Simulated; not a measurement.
# Calculations on AcClO

### Relaxation

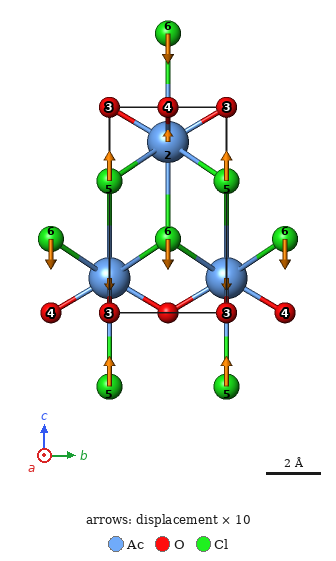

This is a relaxation of crystalline AcClO (built on the PbFCl type). The starting structure is drawn; orange arrows show the displacements (the part carried along by the change of the cell is left out), 10 times their true length.

Style: ball-and-stick. Shown: the cell of the calculation, along the a axis.

Case: volume × 1.100.

Theory: DFT PBE, scalar-relativistic, plane waves, PAW.

Input file:
```yaml
crystal:
  lattice:
    - [4.3463919287, 0.0, 0.0]
    - [0.0, 4.3463919287, 0.0]
    - [0.0, 0.0, 7.6305760732]
  atoms:
    - { symbol: Ac, position: [0.5, 0.0, 0.1685859944] }
    - { symbol: Ac, position: [0.0, 0.5, 0.8314140056] }
    - { symbol: O, position: [0.0, 0.0, 0.0] }
    - { symbol: O, position: [0.5, 0.5, 0.0] }
    - { symbol: Cl, position: [0.5, 0.0, 0.6409696011] }
    - { symbol: Cl, position: [0.0, 0.5, 0.3590303989] }
basis:
  ecutwfc: 600
  ecutrho_ratio: 5
kpoints:
  mp_grid: { grid: [6, 6, 4] }
hamiltonian:
  xc: pbe
scf:
  occupations: { method: gaussian, width: 0.05 }
output:
  forces: true
  stress: true
  eigenvalues: true
relax:
  f_tol: 0.01
  max_steps: 40
  cell: { stress_tol: 0.1, fix: [volume] }
```

Launched with:
```bash
dft run input.yaml --threads 4 --pin off --max-ram 8192MiB --backend cpu --events-out ev --progress --plain --runs-dir out
```

Describe the change and its energy.

Over 4 accepted moves (6 points after the start) the energy falls by 4.4 meV per atom. The largest force component goes from 0.32 to 0.0082 eV/Å. Pressure: −4.65 GPa at the start and −2.27 GPa at the end. The line search rejected the trial step at point 1 of the run, counted from 0. At 1 point the geometry stayed and the basis and grid were re-selected for the new cell (energy shift of less than 0.05 meV per atom at most each time). The largest moves relative to the cell, 0.12 Å, are those of Cl5 and Cl6. Cl6 goes along −c. By element the largest moves are Cl 0.12 Å, Ac 0.05 Å. O stays in place. The drawn cell changes at constant volume: a = b 4.346 → 4.262 Å (−2.0 %), c 7.631 → 7.937 Å (+4.0 %). Among the contacts that change: Ac1–Cl5 3.605 → 3.916 Å, Ac1–Cl6 3.400 → 3.342 Å, Ac1–O3 2.525 → 2.490 Å, Ac1–Cl5 (another image) 4.026 → 4.022 Å. The space group stays P4/nmm (No. 129). The run took 38 s on 4 threads of Intel(R) Xeon(R) Platinum 8375C CPU @ 2.90GHz (Ice Lake), on a shared host, peak memory 0.99 GiB.

### Relaxation

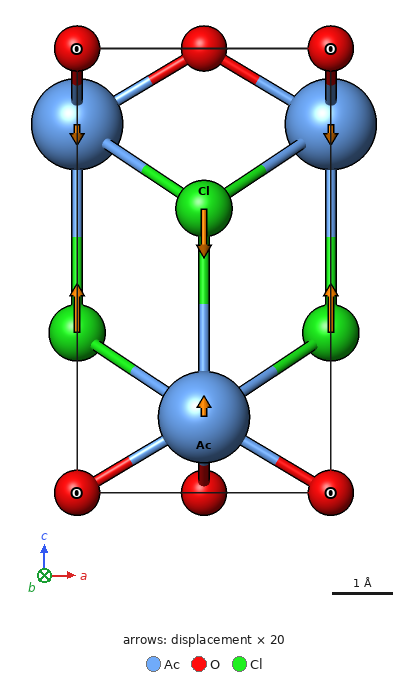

A relaxation of a crystal of AcClO (built on the PbFCl type) (coarse preliminary run). The starting structure is drawn; orange arrows show the displacements (the part carried along by the change of the cell is left out), 20 times their true length.

A ball-and-stick model of the cell of the calculation, seen along the b axis.

Case: volume 22.673 Å^3/atom.

Method: DFT PBE, scalar-relativistic, plane waves, PAW. Settings: plane-wave cutoff 600 eV; k-point mesh 4 × 4 × 4; occupations gaussian; smearing width 0.05 eV; no spin polarisation; cell relaxed at fixed volume; force threshold 0.01 eV/Å; at most 40 steps.

Atoms of which element are displaced furthest, and by how much?

Chlorine: up to 0.043 Å, against 0.019 Å for actinium.

What happened in the run?

The largest moves relative to the cell, 0.043 Å, are those of Cl atoms. Largest moves by element: Cl 0.043 Å, Ac 0.019 Å. O stays in place. The drawn cell changes at constant volume: a = b 4.267 → 4.305 Å (+0.9 %), c 7.472 → 7.340 Å (−1.8 %). Near-neighbour distances that change, for instance: Ac–Cl 3.509 → 3.386 Å, Ac–Cl 3.334 → 3.358 Å, Ac–O 2.484 → 2.499 Å, Ac–Cl 3.963 → 3.955 Å. The space group stays P4/nmm (No. 129). The energy falls by 1.7 meV per atom in 4 accepted moves (6 points after the start). Largest force component: 0.18 eV/Å at the start, 0.00058 eV/Å at the end. The pressure goes from −1.14 to −2.02 GPa. The line search rejected the trial step at point 1 of the run, counted from 0. At 1 point the geometry stayed and the basis and grid were re-selected for the new cell (energy shift of less than 0.05 meV per atom at most each time).

### Distortion

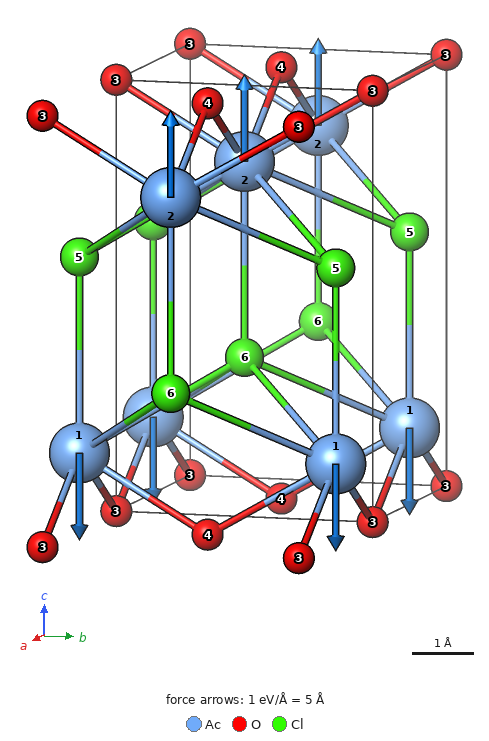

A changed version of crystalline AcClO (built on the PbFCl type), with the computed forces as blue arrows. Besides, the cell is strained by +2.9 % along b, +0.1 % along c, −0.1 % along a (volume +2.9 %). Style: ball-and-stick. Shown: the cell of the calculation, repeated 2 × 1 × 1 with one cell outlined, slightly off an axis.

Theory: DFT PBE, scalar-relativistic, plane waves, PAW. Settings: plane-wave cutoff 600 eV; k-point mesh 6 × 6 × 4; occupations gaussian; smearing width 0.05 eV; no spin polarisation.

> Describe the distortion and the response.

The atoms keep their fractional coordinates. No relaxation follows. Some distances before and after: Ac–O 2.485 → 2.485 to 2.540 Å, Ac–Cl 3.324 → 3.363 Å. The space group (tolerance 0.01 Å) goes from P4/nmm (No. 129) to Pmmn (No. 59). The energy rises by 7.9 meV per atom. The pressure goes from −0.1 to −2.3 GPa. The principal stresses (compression positive) are −1.5 GPa along a, −1.7 GPa along c, −3.7 GPa along b. The largest forces, 0.29 eV/Å, act on Ac1 and Ac2; on Ac1 it points along −c.
